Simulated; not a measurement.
## Single-point calculation of EuH2 (part 1 of 2)

EuH2 (Pnma, 12 atoms in the cell), computed with DFT, r2SCAN, plane waves, PAW, Ueff = 3 eV on Eu f, spin-polarised.

The structure was built on a prototype by a generator; it need not be a known phase. Figures and captions count atoms from 1; the log counts them from 0 in places.

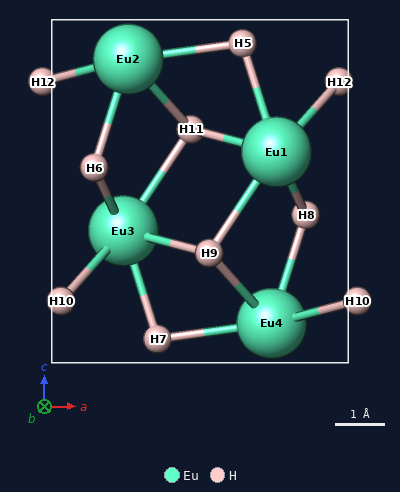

**Figure 1.** The structure as given in the input (ball-and-stick view of the cell of the calculation, along the b axis; atoms are numbered from 1 in the order of the input). An atom can appear more than once, as a periodic image.

**Key numbers**

```tsv
quantity	value
outcome	converged
space group (tolerance 0.01 Å)	Pnma (62)
electrons treated	76
free energy	−35255.9888 eV
Fermi energy	9.875 eV
gap on the k-point mesh	1.20 eV
net moment of the cell	28.00 μB
integrated absolute moment	28.46 μB
pressure	1.61 GPa
largest force (length of the vector)	0.023 eV/Å
hardware	8 threads of Arm Neoverse V2, 24 GiB of memory available, shared host
wall time	75 s (CPU time 8.5 min)
peak memory	2.6 GiB
```

**Notes**

Settings noted for this run: hamiltonian.hubbard set to {"sites": [{"species": "Eu", "l": "f", "u_eff": 3.0}], "double_counting": "fll"}. The program warns: no lower state was ruled out. DFT+U on an f shell has many self-consistent states, and spin–orbit coupling is left out here.

**Input**
```yaml
crystal:
  lattice:
    - [6.1093081755, 0.0, 0.0]
    - [0.0, 3.7112292109, 0.0]
    - [0.0, 0.0, 7.073323185]
  atoms:
    - { symbol: Eu, position: [0.7582406439, 0.25, 0.6149106382], spin: 7.26 }
    - { symbol: Eu, position: [0.2582406439, 0.25, 0.8850893618], spin: 7.26 }
    - { symbol: Eu, position: [0.2417593561, 0.75, 0.3850893618], spin: 7.26 }
    - { symbol: Eu, position: [0.7417593561, 0.75, 0.1149106382], spin: 7.26 }
    - { symbol: H, position: [0.6433333698, 0.25, 0.9307341339] }
    - { symbol: H, position: [0.1433333698, 0.25, 0.5692658661] }
    - { symbol: H, position: [0.3566666302, 0.75, 0.0692658661] }
    - { symbol: H, position: [0.8566666302, 0.75, 0.4307341339] }
    - { symbol: H, position: [0.5310874215, 0.25, 0.3197041444] }
    - { symbol: H, position: [0.0310874215, 0.25, 0.1802958556] }
    - { symbol: H, position: [0.4689125785, 0.75, 0.6802958556] }
    - { symbol: H, position: [0.9689125785, 0.75, 0.8197041444] }
basis:
  ecutwfc: 500
kpoints:
  mp_grid: { grid: [6, 8, 6] }
hamiltonian:
  xc: r2scan
  hubbard: { sites: [{ species: Eu, l: f, u_eff: 3.0 }], double_counting: fll }
scf:
  occupations: { method: gaussian, width: 0.02 }
  lower_state_search: "off"
output:
  forces: true
  eigenvalues: true
  stress: true
magnetization:
  spin_polarized: true
```

Run as:
```bash
dft run input.yaml --threads 8 --pin off --max-ram 14336MiB --backend cpu --events-out ev --progress --plain --runs-dir out
```

**Output**
```
Eu: projections on atomic orbitals take those of the free atom [Kr 4d10] 4f7 5s2 5p6 5d0 6s2, of charge +0.00 (hamiltonian.pseudopotentials.projection_atoms); the dataset's partial waves leave at most 1.0e-3 of an orbital's norm unspanned inside its sphere
H: projections on atomic orbitals take those of the free atom 1s1, of charge +0.00 (hamiltonian.pseudopotentials.projection_atoms); the dataset's partial waves leave at most 1.2e-11 of an orbital's norm unspanned inside its sphere
Engine: dft, aarch64-unknown-linux-gnu
Pseudopotentials: kind: paw
Pseudopotential: Eu, paw, valence charge 17, recommended cutoff 500 eV (meta_gga), Eu.paw
Pseudopotential: H, paw, valence charge 1, recommended cutoff 500 eV (meta_gga), H.paw
Functional definition: r2SCAN
  parameter k0 = 0.174
  parameter k1 = 0.065
  parameter a1 = 4.9479
  exchange = r2scan_x(k0 = k0, k1 = k1, a1 = a1)
  correlation = r2scan_c
Crystal: 12 atoms, lattice volume = 160.374 Å³
Basis set: ecut = 500 eV, 4063 PW (Γ), exchange–correlation on 180×120×216 points (64 copies of the dense FFT grid, shifted against one another)
Bands: 65, of which v1, the nominal top of the filled ones, is band 38 counted from 1 (37 counted from 0)
Symmetry: 8 space group operations
Space group: Pnma (ITA 62), of the structure as read, at distance tolerance 5.4e-5 Å
Magnetic group: BNS 62.441 (UNI 539), of the structure as read, at distance tolerance 5.4e-5 Å
k-points: 80 of 288
Non-local potential: Eu, projectors of the file, l = 0: 3, l = 1: 2, l = 2: 2, l = 3: 3
Non-local potential: H, projectors of the file, l = 0: 2, l = 1: 1
PAW form: soft (Blöchl's): semilocal exchange-correlation on the pseudo side does not see the compensation charge
PAW frozen core: Eu, regenerated for the run's functional (the file was generated under x = pbe(κ = 0.804, μ = 0.2195149727645171), c = pbe(β = 0.06672455060314922))
PAW one-centre angular grid: Eu, 2702 points (default); XC on 160 Gauss nodes
PAW one-centre angular grid: H, 302 points (default); XC on 160 Gauss nodes
Initial density: superposition of atomic densities (chi_scale 0.1, normalization cell)
Starting moments: Σ|m| = 29.04 μB on 4 of 12 sites
Initial wavefunctions: pseudopotential atomic-orbital guess
Functional: x = r2scan, c = r2scan; τ floored in thin density (d = 2e-4 eV/Å³)
SCF iter   1: F=-35252.901908 eV  HF=-35238.856160 eV  |F-HF|=1.40e1  |Δ(HF+E_count)|=         —  Δρ=3.08e-1 (↑3.08e-1 ↓2.43e-1)  dr2=1.05e1  dr2_τ=1.41e0  dr2_m=1.10e2  M=28.000 μB ∫|m|=28.861 μB  β_m=1.00  ethr=3.10e-3  ⟨swp⟩=6.5  Hψ=39502  notcnv=0  defer=34
preconditioner: auto → Resta (q_TF=auto, 2.409 Å⁻¹)  ε∞=4.5  [insulator: Δε(μ)=1.645 eV  Ē_g=13.009 eV  σ=0.020 eV  W_gap=1.00  n_scr=38 (ndim 8)  ℏωp=24.2 eV  f_vac=0.000  D(μ)=0.00/eV (n_scr^D=0)  ε∞_Penn≈4.5]
spin=Collinear: Resta preconditioning applied to the charge; magnetization (m = ρ↑ − ρ↓) channel mixes plain (no charge-response kernel on spin).
SCF iter   2: F=-35252.691312 eV  HF=-35211.271033 eV  |F-HF|=4.14e1  |Δ(HF+E_count)|=    2.76e1  Δρ=6.08e-2 (↑6.08e-2 ↓3.37e-2)  dr2=4.10e0  dr2_τ=2.47e-1  dr2_m=2.39e0  M=28.000 μB ∫|m|=28.671 μB  β_m=1.00  ethr=3.10e-3  ⟨swp⟩=4.0  Hψ=28811  notcnv=0  defer=1229  κ⁻¹=1.0e0(r=1)
SCF iter   3: F=-35253.127818 eV  HF=-35223.124462 eV  |F-HF|=3.00e1  |Δ(HF+E_count)|=    1.19e1  Δρ=1.14e-2 (↑1.14e-2 ↓1.04e-2)  dr2=7.39e-1  dr2_τ=7.77e-3  dr2_m=1.12e-2  M=28.000 μB ∫|m|=28.567 μB  β_m=1.00  ethr=3.10e-3  ⟨swp⟩=4.9  Hψ=29578  notcnv=0  defer=1264  κ⁻¹=3.9e-2(r=2)
SCF iter   4: F=-35254.619547 eV  HF=-35238.573783 eV  |F-HF|=1.60e1  |Δ(HF+E_count)|=    1.54e1  Δρ=5.76e-3 (↑4.63e-3 ↓5.76e-3)  dr2=1.45e-1  dr2_τ=1.65e-2  dr2_m=7.60e-3  M=28.000 μB ∫|m|=28.557 μB  β_m=1.00  ethr=9.72e-4  ⟨swp⟩=3.8  Hψ=24272  notcnv=0  defer=1277  κ⁻¹=3.4e-3(r=3)
SCF iter   5: F=-35255.312491 eV  HF=-35247.927019 eV  |F-HF|=7.39e0  |Δ(HF+E_count)|=    9.35e0  Δρ=6.04e-3 (↑6.04e-3 ↓5.18e-3)  dr2=3.13e-2  dr2_τ=8.82e-3  dr2_m=3.20e-2  M=28.000 μB ∫|m|=28.513 μB  β_m=0.30  ethr=1.90e-4  ⟨swp⟩=6.5  Hψ=30859  notcnv=0  defer=1356  κ⁻¹=4.6e-4(r=4)
SCF iter   6: F=-35255.539680 eV  HF=-35251.529883 eV  |F-HF|=4.01e0  |Δ(HF+E_count)|=    3.60e0  Δρ=1.02e-2 (↑1.02e-2 ↓4.02e-3)  dr2=5.38e-2  dr2_τ=4.90e-3  dr2_m=7.26e-2  M=28.000 μB ∫|m|=28.476 μB  β_m=0.30  ethr=4.12e-5  ⟨swp⟩=7.2  Hψ=33157  notcnv=0  defer=1435  κ⁻¹=5.2e-5(r=5)
SCF iter   7: F=-35255.787362 eV  HF=-35253.518576 eV  |F-HF|=2.27e0  |Δ(HF+E_count)|=    1.99e0  Δρ=5.16e-3 (↑3.43e-3 ↓5.16e-3)  dr2=6.98e-3  dr2_τ=4.43e-3  dr2_m=2.66e-2  M=28.000 μB ∫|m|=28.477 μB  β_m=1.00  ethr=4.12e-5  ⟨swp⟩=6.4  Hψ=28613  notcnv=0  defer=1368  κ⁻¹=7.2e-6(r=6)
SCF iter   8: F=-35255.878427 eV  HF=-35254.923284 eV  |F-HF|=9.55e-1  |Δ(HF+E_count)|=    1.40e0  Δρ=5.74e-3 (↑5.74e-3 ↓1.62e-3)  dr2=2.22e-2  dr2_τ=2.07e-3  dr2_m=1.95e-2  M=28.000 μB ∫|m|=28.462 μB  β_m=0.30  ethr=9.18e-6  ⟨swp⟩=6.8  Hψ=34944  notcnv=0  defer=1460  κ⁻¹=1.1e-6(r=7)
SCF iter   9: F=-35255.943934 eV  HF=-35255.453851 eV  |F-HF|=4.90e-1  |Δ(HF+E_count)|=   5.31e-1  Δρ=2.27e-3 (↑1.27e-3 ↓2.27e-3)  dr2=3.18e-3  dr2_τ=8.70e-4  dr2_m=4.17e-3  M=28.000 μB ∫|m|=28.465 μB  β_m=1.00  ethr=9.18e-6  ⟨swp⟩=5.9  Hψ=27897  notcnv=0  defer=1330  κ⁻¹=4.0e-7(r=8)
SCF iter  10: F=-35255.971841 eV  HF=-35255.758029 eV  |F-HF|=2.14e-1  |Δ(HF+E_count)|=   3.04e-1  Δρ=1.00e-3 (↑1.00e-3 ↓9.36e-4)  dr2=6.26e-5  dr2_τ=4.48e-4  dr2_m=1.37e-3  M=28.000 μB ∫|m|=28.462 μB  β_m=0.30  ethr=4.19e-6  ⟨swp⟩=4.8  Hψ=25469  notcnv=0  defer=1291  κ⁻¹=4.8e-7(r=8)
SCF iter  11: F=-35255.978177 eV  HF=-35255.873667 eV  |F-HF|=1.05e-1  |Δ(HF+E_count)|=   1.16e-1  Δρ=1.15e-3 (↑6.62e-4 ↓1.15e-3)  dr2=2.00e-3  dr2_τ=1.78e-4  dr2_m=7.52e-4  M=28.000 μB ∫|m|=28.461 μB  β_m=1.20  ethr=8.24e-8  ⟨swp⟩=3.4  Hψ=27190  notcnv=0  defer=1265
Mixer restart at iter 11: flushing history
spin-set hold released at iteration 11 (site moments contracting): the magnetisation degrees of freedom join the quasi-Newton model from the next iteration; the mixer history was flushed
SCF iter  12: F=-35255.984967 eV  HF=-35255.933854 eV  |F-HF|=5.11e-2  |Δ(HF+E_count)|=   6.02e-2  Δρ=7.02e-4 (↑4.80e-4 ↓7.02e-4)  dr2=9.90e-5  dr2_τ=6.91e-5  dr2_m=5.11e-4  M=28.000 μB ∫|m|=28.460 μB  β_m=1.20  ethr=8.24e-8  ⟨swp⟩=4.4  Hψ=27758  notcnv=0  defer=1282  κ⁻¹=1.0e0(r=1)
SCF iter  13: F=-35255.987412 eV  HF=-35255.968719 eV  |F-HF|=1.87e-2  |Δ(HF+E_count)|=   3.49e-2  Δρ=1.95e-4 (↑1.62e-4 ↓1.95e-4)  dr2=1.42e-5  dr2_τ=3.51e-5  dr2_m=4.40e-5  M=28.000 μB ∫|m|=28.460 μB  β_m=1.20  ethr=8.24e-8  ⟨swp⟩=3.4  Hψ=23385  notcnv=0  defer=1266  κ⁻¹=1.9e-1(r=2)
SCF iter  14: F=-35255.988393 eV  HF=-35255.983150 eV  |F-HF|=5.24e-3  |Δ(HF+E_count)|=   1.44e-2  Δρ=7.98e-5 (↑7.98e-5 ↓5.91e-5)  dr2=4.05e-6  dr2_τ=4.03e-6  dr2_m=5.04e-6  M=28.000 μB ∫|m|=28.459 μB  β_m=1.20  ethr=1.86e-8  ⟨swp⟩=3.5  Hψ=23016  notcnv=0  defer=1269  κ⁻¹=9.1e-3(r=3)
SCF iter  15: F=-35255.988695 eV  HF=-35255.987909 eV  |F-HF|=7.86e-4  |Δ(HF+E_count)|=   4.76e-3  Δρ=6.25e-5 (↑6.25e-5 ↓3.16e-5)  dr2=1.91e-6  dr2_τ=5.46e-7  dr2_m=2.16e-6  M=28.000 μB ∫|m|=28.458 μB  β_m=1.20  ethr=5.33e-9  ⟨swp⟩=3.4  Hψ=24155  notcnv=0  defer=1263  κ⁻¹=4.8e-4(r=4)
SCF iter  16: F=-35255.988750 eV  HF=-35255.988760 eV  |F-HF|=1.05e-5  |Δ(HF+E_count)|=   8.51e-4  Δρ=4.25e-5 (↑4.25e-5 ↓1.41e-5)  dr2=2.39e-6  dr2_τ=1.16e-8  dr2_m=3.76e-7  M=28.000 μB ∫|m|=28.458 μB  β_m=1.20  ethr=2.51e-9  ⟨swp⟩=3.4  Hψ=25150  notcnv=0  defer=1260  κ⁻¹=7.5e-5(r=5)
SCF iter  17: F=-35255.988751 eV  HF=-35255.988751 eV  |F-HF|=5.49e-8  |Δ(HF+E_count)|=   9.30e-6  Δρ=2.22e-5 (↑2.22e-5 ↓8.19e-6)  dr2=7.39e-7  dr2_τ=5.59e-9  dr2_m=1.02e-7  M=28.000 μB ∫|m|=28.458 μB  β_m=1.20  ethr=2.51e-9  ⟨swp⟩=2.0  Hψ=14897  notcnv=0  defer=1260  κ⁻¹=3.1e-5(r=6)
SCF iter  18: F=-35255.988750 eV  HF=-35255.988734 eV  |F-HF|=1.65e-5  |Δ(HF+E_count)|=   1.73e-5  Δρ=6.85e-6 (↑4.46e-6 ↓6.85e-6)  dr2=2.22e-8  dr2_τ=1.56e-8  dr2_m=3.04e-8  M=28.000 μB ∫|m|=28.458 μB  β_m=1.20  ethr=1.32e-10  ⟨swp⟩=15.6  Hψ=73643  notcnv=0  κ⁻¹=2.1e-6(r=7)
SCF iter  19: F=-35255.988752 eV  HF=-35255.988751 eV  |F-HF|=3.78e-7  |Δ(HF+E_count)|=   1.73e-5  Δρ=1.70e-6 (↑1.21e-6 ↓1.70e-6)  dr2=4.15e-9  dr2_τ=4.58e-10  dr2_m=3.92e-10  M=28.000 μB ∫|m|=28.458 μB  β_m=1.20  ethr=2.92e-11  ⟨swp⟩=7.0  Hψ=43790  notcnv=0  κ⁻¹=9.7e-7(r=8)
SCF iter  20: F=-35255.988752 eV  HF=-35255.988751 eV  |F-HF|=2.49e-7  |Δ(HF+E_count)|=   1.21e-7  Δρ=7.72e-7 (↑7.19e-7 ↓7.72e-7)  dr2=6.77e-10  dr2_τ=3.31e-10  dr2_m=4.81e-10  M=28.000 μB ∫|m|=28.458 μB  β_m=1.20  ethr=5.46e-12  ⟨swp⟩=5.2  Hψ=36245  notcnv=0  κ⁻¹=8.0e-7(r=8)
SCF iter  21: F=-35255.988752 eV  HF=-35255.988752 eV  |F-HF|=7.48e-9  |Δ(HF+E_count)|=   2.88e-7  Δρ=3.90e-7 (↑3.90e-7 ↓1.96e-7)  dr2=2.21e-10  dr2_τ=1.51e-11  dr2_m=6.08e-11  M=28.000 μB ∫|m|=28.458 μB  ethr=1.00e-12  ⟨swp⟩=3.9  Hψ=27733  notcnv=0
SCF 1 converged in 21 iterations: F = -35255.988752 eV  dr2 = 2.21e-10
  greatest PAW one-centre occupation: 0.997 electrons in one spin orbital (limit 2), on the Eu atom at site 3 (counted from 0), in its partial waves of l = 0
```
